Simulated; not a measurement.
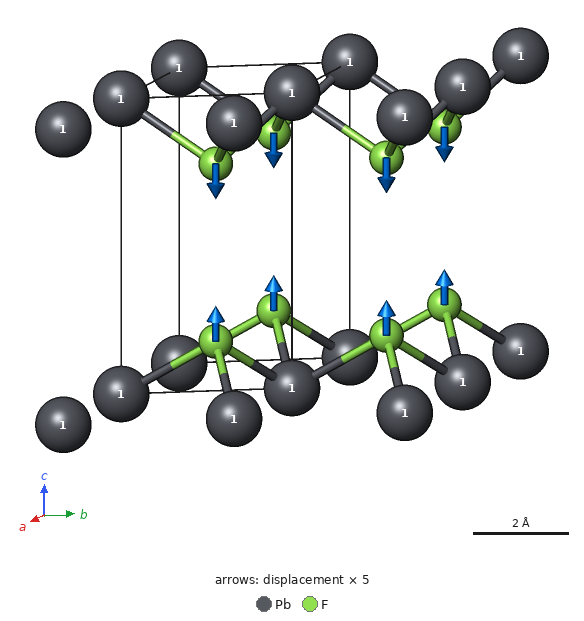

A relaxation of a crystal of PbF₂ (built on the MoS2-187 type type). The starting structure is drawn; blue arrows show the displacements (the part carried along by the change of the cell is left out), 5 times their true length.

A ball-and-stick model of the cell of the calculation, repeated 2 × 2 × 1 with one cell outlined, seen slightly off an axis.

Computed with DFT, r2SCAN+rVV10, plane waves, PAW. Settings: plane-wave cutoff 500 eV; k-point mesh 12 × 12 × 4; occupations fermi dirac; smearing width 0.03 eV; no spin polarisation; cell and atoms relaxed; force threshold 0.01 eV/Å; at most 120 steps.

Which element moves most?

Fluorine: up to 0.15 Å, against 0.00 Å for lead.

Describe the change and its energy.

The energy falls by 6.3 meV per atom in 5 accepted moves (7 points after the start). The largest force component goes from 0.012 to 0.0008 eV/Å. The pressure goes from −0.08 to 0.02 GPa. The line search rejected the trial step at point 4 of the run, counted from 0. At 1 point the geometry stayed and the basis and grid were re-selected for the new cell (energy shift of 1.4 meV per atom at most each time). The largest moves relative to the cell, 0.15 Å, are those of F atoms. Pb stays in place. Cell: a = b 3.676 → 3.673 Å (−0.1 %), c 6.368 → 5.593 Å (−12.2 %). Volume −12.3 %. The space group stays P-6m2 (No. 187). The run took 80 s on 2 threads of Intel(R) Xeon(R) Platinum 8375C CPU @ 2.90GHz (Ice Lake) (shared host), peak memory 0.7 GiB.
